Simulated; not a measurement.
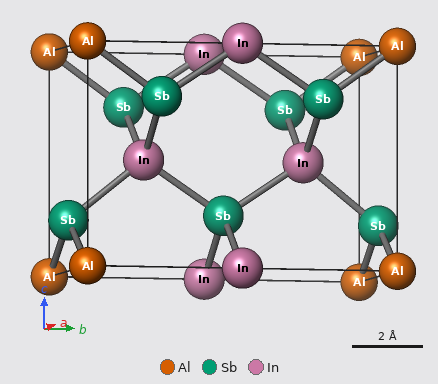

View from a general direction, drawn as a ball-and-stick model. The parallelepiped is the conventional unit cell.

AlIn₃Sb₄, space group Pmm2 (No. 25), a = 4.57 Å, b = 9.13 Å, c = 6.45 Å, α = 90.00°, β = 90.00°, γ = 90.00°.

Computational set-up: difference of finished runs, DFT, HSE06, plane waves, PAW, a kinetic-energy cutoff of 420 eV.

**Predict the gap.**

A semiconductor at this level, with a gap of 0.72 eV.

The initial geometry was a structure type filled with these elements by a generator (whether the compound takes this form wasn't checked). Earlier steps of the study may have refined or changed the cell and positions. It was run through an electronic-structure code as a DFT input.
